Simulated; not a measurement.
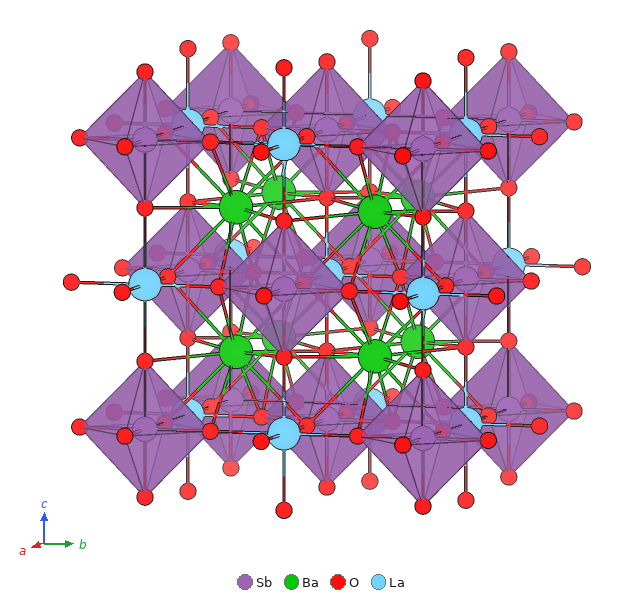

Shown here is a polyhedral view of the crystal, taken slightly off an axis. Atoms at the boundary of the conventional unit cell (the box) are drawn once for each face, edge or corner they touch. A few atoms beyond the faces are included. Cell: a = 8.53 Å, b = 8.53 Å, c = 8.53 Å, α = 90.00°, β = 90.00°, γ = 90.00°.

Note that this is a generated cell, made by putting these elements into a known structure type (the compound may or may not exist in this form), and that it hasn't been relaxed. It was run through an electronic-structure code as a DFT input.

Question: Explain the picture.

Answer: The material is Ba2LaSbO6. The symmetry is that of Fm-3m (No. 225), on a face-centred cubic lattice. The prototype is double perovskite (elpasolite, K₂NaAlF₆ type). Counting shared atoms by their share gives 8 Ba, 4 La, 4 Sb, 24 O, or 40 atoms. The polyhedra are SbO6 octahedra; they share no atoms with one another. Around each Sb lie six O in an octahedral arrangement at about 2.0 Å. Ba bonds to twelve O in a cuboctahedral arrangement at about 3.0 Å. The neighbours of O are four Ba, one Sb and one La in a distorted octahedral arrangement (about 3.0 Å to Ba, 2.0 Å to Sb, 2.3 Å to La). La is linked to six O in an octahedral arrangement at about 2.3 Å.

Run with DFT, PAW plane waves, r2SCAN and these settings: a 500 eV plane-wave basis, k-points about 0.26 Å⁻¹ apart, Fermi-Dirac smearing of 0.1 eV, no spin polarisation.

Question: What is the band gap, if any?

Answer: An insulator at this level, with a gap of 5.09 eV on the k-mesh.

Question: How charged are the atoms, by the Bader scheme?

Answer: Ba +1.59 e; La +2.09 e; Sb +2.98 e; O -1.38 e.

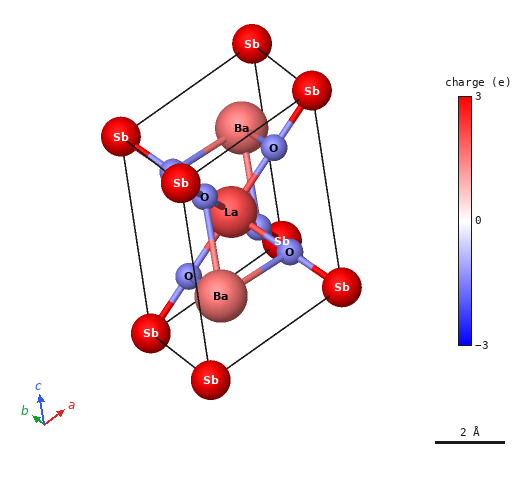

The atoms coloured by those charges. The run's cell of 10 atoms is drawn, so axes and origin can differ from the first picture.

Question: Has the structure come to rest?

Answer: No. The largest force is 1.47 eV/Å, on O. The pressure is 6.5 GPa, so the cell would expand.

Run time: the run behind this (10 atoms in its input) took 61 s of wall time on one thread (processor not recorded). The program was a development build.
